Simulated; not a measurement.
**Run report: WSe, single-point calculation (part 2 of 2)**

WSe (4 atoms in the cell); DFT r2SCAN+U, scalar-relativistic, plane waves, PAW, Ueff = 6.2 eV on W d, spin-polarised; cutoff 500 eV, 12×12×6 k-mesh, Gaussian smearing of 0.1 eV, collinear spins. The structure was built on a prototype by a generator; it need not be a known phase. It belongs to a series of runs on one base structure; here: antiferromagnetic, doubled cell, propagation vector (0, 1/2, 1/2).

Geometry of the input (Å; fractional positions):
```
0.0000  2.8530  2.8530
5.7060  2.8530  2.8530
5.7060  5.7060  0.0000
W  0.0000  1.0000  1.0000
Se 0.5000  0.5000  0.0000
W  -0.0000  1.0000  0.5000
Se 0.5000  0.5000  0.5000
```

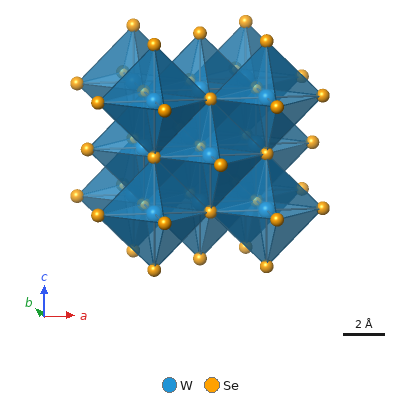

**Figure 1.** The structure as given in the input (polyhedral view of the cell 2 times as large as that of the calculation, set on its symmetry axes, seen slightly off an axis; polyhedra are completed across the faces of the cell). An atom can appear more than once, as a periodic image.

Log, continued
```
SCF iter   1: F=—  HF=-31730.090312 eV  |F-HF|=—  |Δ(HF+E_count)|=         —  Δρ=4.20e-2 (↑4.20e-2 ↓4.20e-2)  dr2=4.96e-1  dr2_τ=2.17e-1  dr2_m=1.38e0  M=0.000 μB ∫|m|=5.892 μB  β_m=1.00  ethr=8.26e-4  ⟨swp⟩=1.0  Hψ=17429  notcnv=0
preconditioner: auto → Kerker (q_TF=auto, 2.537 Å⁻¹)  [metal: Δε(μ)=0.004 eV  Ē_g=7.375 eV  σ=0.100 eV  W_gap=0.02  n_scr=28 (ndim 8)  ℏωp=18.9 eV  f_vac=0.000  D(μ)=3.52/eV (n_scr^D=28)]
spin=Collinear: Kerker preconditioning applied to the charge; magnetization (m = ρ↑ − ρ↓) channel mixes plain (no charge-response kernel on spin).
SCF iter   2: F=—  HF=-31735.485402 eV  |F-HF|=—  |Δ(HF+E_count)|=    5.40e0  Δρ=2.06e-2 (↑2.06e-2 ↓2.06e-2)  dr2=2.57e-1  dr2_τ=3.64e-2  dr2_m=2.85e-1  M=0.000 μB ∫|m|=7.716 μB  β_m=1.00  ethr=8.26e-4  ⟨swp⟩=3.3  Hψ=9037  notcnv=0  defer=28  κ⁻¹=1.0e0(r=1)
SCF iter   3: F=—  HF=-31737.902466 eV  |F-HF|=—  |Δ(HF+E_count)|=    2.42e0  Δρ=9.36e-3 (↑9.36e-3 ↓9.36e-3)  dr2=2.02e-1  dr2_τ=4.04e-3  dr2_m=1.92e-2  M=0.000 μB ∫|m|=8.160 μB  β_m=1.00  ethr=4.29e-4  ⟨swp⟩=2.6  Hψ=6804  notcnv=0  defer=186  κ⁻¹=2.5e-2(r=2)
SCF iter   4: F=—  HF=-31739.070371 eV  |F-HF|=—  |Δ(HF+E_count)|=    1.17e0  Δρ=2.71e-3 (↑2.71e-3 ↓2.71e-3)  dr2=2.54e-2  dr2_τ=5.13e-4  dr2_m=2.16e-3  M=0.000 μB ∫|m|=8.328 μB  β_m=1.00  ethr=3.36e-4  ⟨swp⟩=2.2  Hψ=6683  notcnv=0  defer=207  κ⁻¹=3.4e-3(r=3)
SCF iter   5: F=—  HF=-31739.671947 eV  |F-HF|=—  |Δ(HF+E_count)|=   6.02e-1  Δρ=1.95e-3 (↑1.95e-3 ↓1.95e-3)  dr2=8.62e-3  dr2_τ=1.42e-4  dr2_m=1.18e-3  M=0.000 μB ∫|m|=8.431 μB  β_m=1.00  ethr=4.24e-5  ⟨swp⟩=2.0  Hψ=5984  notcnv=0  defer=221  κ⁻¹=3.5e-4(r=4)
SCF iter   6: F=—  HF=-31739.993426 eV  |F-HF|=—  |Δ(HF+E_count)|=   3.21e-1  Δρ=1.02e-3 (↑1.02e-3 ↓1.02e-3)  dr2=1.38e-3  dr2_τ=1.25e-4  dr2_m=6.90e-4  M=0.000 μB ∫|m|=8.509 μB  β_m=1.00  ethr=1.44e-5  ⟨swp⟩=2.1  Hψ=7551  notcnv=0  defer=221  κ⁻¹=5.4e-5(r=5)
SCF iter   7: F=—  HF=-31740.160445 eV  |F-HF|=—  |Δ(HF+E_count)|=   1.67e-1  Δρ=8.79e-4 (↑8.79e-4 ↓8.79e-4)  dr2=2.31e-3  dr2_τ=4.70e-5  dr2_m=3.67e-4  M=0.000 μB ∫|m|=8.562 μB  β_m=1.00  ethr=2.30e-6  ⟨swp⟩=2.5  Hψ=6849  notcnv=0  defer=227  κ⁻¹=2.9e-5(r=6)
SCF iter   8: F=—  HF=-31740.248829 eV  |F-HF|=—  |Δ(HF+E_count)|=   8.84e-2  Δρ=5.76e-4 (↑5.76e-4 ↓5.76e-4)  dr2=9.60e-4  dr2_τ=9.91e-6  dr2_m=1.44e-4  M=0.000 μB ∫|m|=8.597 μB  β_m=0.30  ethr=2.30e-6  ⟨swp⟩=2.2  Hψ=6758  notcnv=0  defer=228
Mixer restart at iter 8: flushing history
spin-set hold released at iteration 8 (site moments contracting): the magnetisation degrees of freedom join the quasi-Newton model from the next iteration; the mixer history was flushed
SCF iter   9: F=—  HF=-31740.296518 eV  |F-HF|=—  |Δ(HF+E_count)|=   4.77e-2  Δρ=7.38e-4 (↑7.38e-4 ↓7.38e-4)  dr2=1.49e-3  dr2_τ=1.25e-5  dr2_m=2.76e-4  M=0.000 μB ∫|m|=8.621 μB  β_m=0.30  ethr=1.60e-6  ⟨swp⟩=1.9  Hψ=4690  notcnv=0  defer=230  κ⁻¹=1.0e0(r=1)
SCF iter  10: F=—  HF=-31740.351158 eV  |F-HF|=—  |Δ(HF+E_count)|=   5.46e-2  Δρ=9.37e-4 (↑9.37e-4 ↓9.37e-4)  dr2=2.31e-3  dr2_τ=7.63e-6  dr2_m=4.49e-4  M=0.000 μB ∫|m|=8.686 μB  β_m=0.30  ethr=1.60e-6  ⟨swp⟩=2.7  Hψ=7535  notcnv=0  defer=237  κ⁻¹=1.1e-3(r=2)
SCF iter  11: F=—  HF=-31740.352389 eV  |F-HF|=—  |Δ(HF+E_count)|=   1.23e-3  Δρ=3.09e-4 (↑3.09e-4 ↓3.09e-4)  dr2=3.08e-4  dr2_τ=1.97e-6  dr2_m=3.21e-5  M=0.000 μB ∫|m|=8.704 μB  β_m=0.30  ethr=1.60e-6  ⟨swp⟩=2.2  Hψ=7088  notcnv=0  defer=236  κ⁻¹=2.6e-4(r=3)
SCF iter  12: F=—  HF=-31740.352425 eV  |F-HF|=—  |Δ(HF+E_count)|=   3.59e-5  Δρ=2.28e-4 (↑2.28e-4 ↓2.28e-4)  dr2=6.15e-5  dr2_τ=1.62e-6  dr2_m=2.67e-5  M=0.000 μB ∫|m|=8.711 μB  β_m=0.30  ethr=5.13e-7  ⟨swp⟩=2.0  Hψ=5494  notcnv=0  defer=237  κ⁻¹=2.2e-4(r=4)
SCF iter  13: F=—  HF=-31740.352498 eV  |F-HF|=—  |Δ(HF+E_count)|=   7.33e-5  Δρ=4.56e-5 (↑4.56e-5 ↓4.56e-5)  dr2=4.36e-6  dr2_τ=1.34e-7  dr2_m=3.37e-7  M=0.000 μB ∫|m|=8.712 μB  β_m=0.30  ethr=1.03e-7  ⟨swp⟩=2.0  Hψ=6614  notcnv=0  defer=239  κ⁻¹=1.7e-5(r=5)
SCF iter  14: F=—  HF=-31740.352499 eV  |F-HF|=—  |Δ(HF+E_count)|=   1.48e-6  Δρ=3.67e-5 (↑3.67e-5 ↓3.67e-5)  dr2=2.15e-6  dr2_τ=5.47e-8  dr2_m=4.31e-7  M=0.000 μB ∫|m|=8.712 μB  β_m=0.30  ethr=7.27e-9  ⟨swp⟩=2.0  Hψ=6353  notcnv=0  defer=241  κ⁻¹=6.0e-6(r=6)
SCF iter  15: F=—  HF=-31740.352501 eV  |F-HF|=—  |Δ(HF+E_count)|=   2.13e-6  Δρ=1.83e-5 (↑1.83e-5 ↓1.83e-5)  dr2=6.99e-7  dr2_τ=1.04e-8  dr2_m=1.25e-7  M=0.000 μB ∫|m|=8.712 μB  β_m=0.30  ethr=3.59e-9  ⟨swp⟩=2.0  Hψ=6365  notcnv=0  defer=241  κ⁻¹=1.4e-6(r=7)
SCF iter  16: F=—  HF=-31740.352502 eV  |F-HF|=—  |Δ(HF+E_count)|=   5.72e-7  Δρ=6.36e-6 (↑6.36e-6 ↓6.36e-6)  dr2=5.79e-8  dr2_τ=1.51e-9  dr2_m=1.00e-8  M=0.000 μB ∫|m|=8.712 μB  β_m=0.30  ethr=1.67e-10  ⟨swp⟩=9.2  Hψ=17625  notcnv=0  κ⁻¹=1.6e-7(r=8)
SCF iter  17: F=-31740.352502 eV  HF=-31740.352502 eV  |F-HF|=5.17e-8  |Δ(HF+E_count)|=   3.09e-8  Δρ=5.21e-6 (↑5.21e-6 ↓5.21e-6)  dr2=3.37e-8  dr2_τ=9.57e-10  dr2_m=7.21e-9  M=0.000 μB ∫|m|=8.712 μB  ethr=9.64e-11  ⟨swp⟩=3.5  Hψ=10304  notcnv=0
SCF 1 converged in 17 iterations: F = -31740.352502 eV  dr2 = 3.37e-8
  greatest PAW one-centre occupation: 1.000 electrons in one spin orbital (limit 2), on the Se atom at site 3 (counted from 0), in its partial waves of l = 2
Symmetry: 8 space group operations
k-points: 154 of 864
Initial density: read from a saved state, or passed on in memory by an earlier SCF of this step, an earlier step, the calling program or the single point that the run made first
Starting moments: Σ|m| = 2 μB on 2 of 4 sites; this step starts from the density that it was given
Initial wavefunctions: those read from a saved state, or passed on in memory by an earlier step or the calling program
the translation (0, 0, 0.5) carries every atom to within crystal.symmetry.tolerance of an atom of its element with the starting moment reversed, but both spin channels are solved: the run starts from a saved state that isn't shown to keep it, or this solve from the single point that its walk made first
iter 1 solved again at ethr=5.62e-11 eV; its pass at ethr=1.67e-6 eV (dr2=3.37e-8 eV) is discarded
SCF iter   1: F=-31740.352502 eV  HF=-31740.352502 eV  |F-HF|=5.17e-8  |Δ(HF+E_count)|=         —  Δρ=5.21e-6 (↑5.21e-6 ↓5.21e-6)  dr2=3.37e-8  dr2_τ=9.56e-10  dr2_m=7.21e-9  M=0.000 μB ∫|m|=8.712 μB  ethr=5.62e-11  ⟨swp⟩=1.0  Hψ=52341  notcnv=0
preconditioner: auto → Kerker (q_TF=auto, 2.537 Å⁻¹)  [metal: Δε(μ)=0.055 eV  Ē_g=9.979 eV  σ=0.100 eV  W_gap=0.29  n_scr=28 (ndim 8)  ℏωp=18.9 eV  f_vac=0.000  D(μ)=1.26/eV (n_scr^D=6)]
spin=Collinear: Kerker preconditioning applied to the charge; magnetization (m = ρ↑ − ρ↓) channel mixes plain (no charge-response kernel on spin).
SCF iter   2: F=-31740.352502 eV  HF=-31740.352502 eV  |F-HF|=3.25e-9  |Δ(HF+E_count)|=   8.16e-8  Δρ=1.64e-6 (↑1.64e-6 ↓1.64e-6)  dr2=2.51e-9  dr2_τ=1.72e-10  dr2_m=1.39e-9  M=0.000 μB ∫|m|=8.712 μB  ethr=5.62e-11  ⟨swp⟩=1.0  Hψ=44102  notcnv=0
SCF 2 converged in 2 iterations: F = -31740.352502 eV  dr2 = 2.51e-9
  greatest PAW one-centre occupation: 1.000 electrons in one spin orbital (limit 2), on the Se atom at site 1 (counted from 0), in its partial waves of l = 2
the translation (0, 0, 0.5) carries every atom to within crystal.symmetry.tolerance of an atom of its element with the starting moment reversed, but both spin channels are solved: the run starts from a saved state that isn't shown to keep it, or this solve from the single point that its walk made first
iter 1 solved again at ethr=5.14e-11 eV; its pass at ethr=1.67e-6 eV (dr2=3.08e-8 eV) is discarded
SCF iter   1: F=-31740.352502 eV  HF=-31740.352502 eV  |F-HF|=5.17e-8  |Δ(HF+E_count)|=         —  Δρ=5.21e-6 (↑5.21e-6 ↓5.21e-6)  dr2=3.37e-8  dr2_τ=9.57e-10  dr2_m=7.21e-9  M=0.000 μB ∫|m|=8.712 μB  ethr=5.14e-11  ⟨swp⟩=1.0  Hψ=68191  notcnv=0
spin=Collinear: Kerker preconditioning applied to the charge; magnetization (m = ρ↑ − ρ↓) channel mixes plain (no charge-response kernel on spin).
SCF iter   2: F=-31740.352502 eV  HF=-31740.352502 eV  |F-HF|=3.23e-9  |Δ(HF+E_count)|=   8.16e-8  Δρ=1.64e-6 (↑1.64e-6 ↓1.64e-6)  dr2=2.54e-9  dr2_τ=1.74e-10  dr2_m=1.39e-9  M=0.000 μB ∫|m|=8.712 μB  ethr=5.14e-11  ⟨swp⟩=1.0  Hψ=28645  notcnv=0
SCF 3 converged in 2 iterations: F = -31740.352502 eV  dr2 = 2.54e-9
this state was not tested for a lower state beside it, because the mixer in use, unlike msr1, does not test its closes by its own steps (another_mixer; see scf.mixing.algorithm and scf.lower_state_search)
SCF converged after 17 iterations
Magnetization: 0.0000 μB (30.0000 up, 30.0000 down)
Absolute magnetization: 8.7127 μB (∫|ρ↑−ρ↓|, with the PAW one-centre terms)
Spin contamination: 4.2603 ħ² per cell (⟨S²⟩ above its minimum at these occupations)
Per-site moments (μB) at R_I (Å): [(3.1624066754294793, 1.1768648957690624), (0.08189091385632644, 1.1768648957690624), (-3.1624066754294793, 1.1768648957690624), (-0.08189091385632644, 1.1768648957690624)]
Free energy (F): -31740.352502 eV
Harris-Foulkes:  -31740.352502 eV  (|F-HF|=5.17e-8)
Internal energy: -31740.346214 eV  (E = F + TS)
E sigma→0 (E₀):  -31740.349358 eV
Entropy (-TS):   -0.006288 eV (-1.572 meV/atom)
Fermi energy:    12.048264 eV
--- Per-component energies (eV) ---
  E_band       = -1158.514374
  E_kinetic    = 1142.579445
  E_local      = -6468.642766  (includes V_loc(G=0)·N_el)
  E_nonlocal   = -1176.022575
  E_hartree    = 2957.739494
  E_xc         = -691.780367
  E_vxc        = -730.565940  (∫ρ·V_xc dr)
  E_hubbard    = 4.528290  (on-site DFT+U / exact-exchange correction)
  E_vhub       = -20.158339  (the Hubbard potential's part of the band-sum identity)
  E_paw        = -21042.238025  (= ΣΔE_a)
  E_vpaw       = 139.529562  (= ΣTr[D̂ρ^β])
  E_aug_tail   = -0.000517  (compensation charges beyond the density's cutoff)
  E_vtau       = 39.289586  (kinetic-family band-sum trace: ∫τ·v_τ [+ j·A + Jᵃ·Aᵃ] dr)
  E_ewald      = -6461.803754
  E_core_change = -4.705438  (= ΣΔE_core)
  E_smearing   = -0.006288  (= −TS)
  E_closure    = -0.000000  (closes the sum)
  Σ components = -31740.352502   (vs F -31740.352502, Δ=0.00e0)
--- Forces (eV/Å), atoms counted from 1 ---
  atom   1  W      0.00000000    -0.00000000     0.00000000
  atom   2  Se     0.00000000     0.00000000    -0.00000000
  atom   3  W      0.00000000     0.00000000     0.00000000
  atom   4  Se    -0.00000000    -0.00000000     0.00000000
  max |Σ_I F_I| component: 3.47e-29 eV/Å
--- Stress (GPa, compression-positive) ---
        0.216838       0.000000       0.000000
        0.000000      -1.653498      -0.000000
        0.000000      -0.000000      -1.653498
  P = ⅓ Tr σ = -1.0301 GPa (-10.301 kbar)
--- Band table (eV; the first three rows and the last of 200) ---
  k-point 0 ↑: bands = ["-64.0694", "-62.3093", "-36.9385", "-36.9376", "-36.9226", "-36.9076", "-36.9076", "-36.9029", "-36.9029", "-36.8997", "-36.8864", "-36.8764", "-28.1180", "-28.1180", "-28.0837", "-25.5763", "-25.5763", "-25.4297", "-2.8082", "-1.9148", "6.4031", "6.8920", "7.7957", "7.7957", "8.7869", "8.7869", "10.0131", "10.0292", "10.0292", "10.0614", "10.1180", "11.6805", "14.0823", "15.1998", "16.0045", "16.9551", "17.4189", "17.4189"]
  k-point 1 ↑: bands = ["-64.0693", "-62.3094", "-36.9388", "-36.9377", "-36.9226", "-36.9075", "-36.9075", "-36.9030", "-36.9029", "-36.8997", "-36.8865", "-36.8762", "-28.1221", "-28.1173", "-28.0831", "-25.5797", "-25.5755", "-25.4298", "-2.6599", "-1.8509", "6.2548", "6.6059", "7.8248", "8.0351", "8.2050", "8.2090", "8.7236", "9.2342", "10.1491", "10.2693", "11.8077", "13.2539", "14.8235", "15.8308", "16.5287", "17.1537", "17.3036", "17.3959"]
  k-point 2 ↑: bands = ["-64.0697", "-62.3089", "-36.9393", "-36.9378", "-36.9226", "-36.9075", "-36.9075", "-36.9031", "-36.9030", "-36.8998", "-36.8865", "-36.8758", "-28.1293", "-28.1158", "-28.0820", "-25.5874", "-25.5741", "-25.4300", "-2.3099", "-1.7439", "5.5036", "6.2266", "7.3192", "7.4303", "7.8840", "8.3224", "8.4376", "8.9283", "10.3358", "10.3359", "13.8653", "15.2440", "15.8795", "16.6680", "17.1309", "17.3409", "17.9002", "18.1694"]
  k-point 99 ↓: bands = ["-64.0682", "-62.3092", "-36.9391", "-36.9377", "-36.9224", "-36.9077", "-36.9077", "-36.9029", "-36.9029", "-36.8995", "-36.8863", "-36.8753", "-28.1311", "-28.1311", "-28.0816", "-25.5884", "-25.5884", "-25.4279", "-1.8819", "-1.8165", "6.8671", "6.8671", "7.0997", "7.0997", "8.6197", "8.7935", "8.7935", "8.8050", "8.8482", "9.9926", "11.4845", "11.6229", "14.2208", "16.6295", "16.6295", "16.9412", "17.4287", "18.6852"]
Occupation matrices written to [file]
--- Löwdin populations: 4 sites ---
  site symbol       q [e]    m [muB]
     0      W     13.3618     4.2624
     1     Se     16.5475     0.1443
     2      W     13.3618    -4.2624
     3     Se     16.5475    -0.1443
  spilling = 0.003023 (of n_electrons = 60.000000)
```

File populations.tsv
```
# site	symbol	l	j	q_up	q_dn
# orbitals = lowdin
# n_electrons = 60.000000
# spilling = 0.003023
# projection_atom_W: [Kr 4d10 4f14] 5s2 5p6 5d4 6s2
# projection_atom_Se: [Ar] 3d10 4s2 4p4
0	W	0_5S	-	0.996860	0.996782
0	W	0_6S	-	0.429389	0.229201
0	W	1_5P	-	2.997751	2.998603
0	W	2_5D	-	4.388088	0.325116
1	Se	0_4S	-	0.917925	0.921588
1	Se	1_4P	-	2.428085	2.280131
1	Se	2_3D	-	4.999868	4.999908
2	W	0_5S	-	0.996782	0.996860
2	W	0_6S	-	0.229201	0.429389
2	W	1_5P	-	2.998603	2.997751
2	W	2_5D	-	0.325116	4.388088
3	Se	0_4S	-	0.921588	0.917925
3	Se	1_4P	-	2.280131	2.428085
3	Se	2_3D	-	4.999908	4.999868
```

Results in brief

| quantity | value |
| --- | --- |
| outcome | converged |
| space group (tolerance 0.01 Å) | Fm-3m (225) |
| electrons treated | 60 |
| free energy | −31740.3525 eV |
| Fermi energy | 12.048 eV |
| gap on the k-point mesh | none (metallic) |
| net moment of the cell | 0.00 μB |
| integrated absolute moment | 8.71 μB |
| pressure | −1.03 GPa |
| largest force (length of the vector) | under 0.001 eV/Å |
| hardware | 1 thread of Oxide Virtual Turin-like (Zen 5), 32 GiB of memory available, shared host |
| wall time | 2.6 min |
| peak memory | 1.7 GiB |

The electronic state found may not be the lowest one. Notes on the run: the search outside the symmetry group is no proof of a minimum; no lower state was ruled out. Spin–orbit coupling is left out, which matters for W.
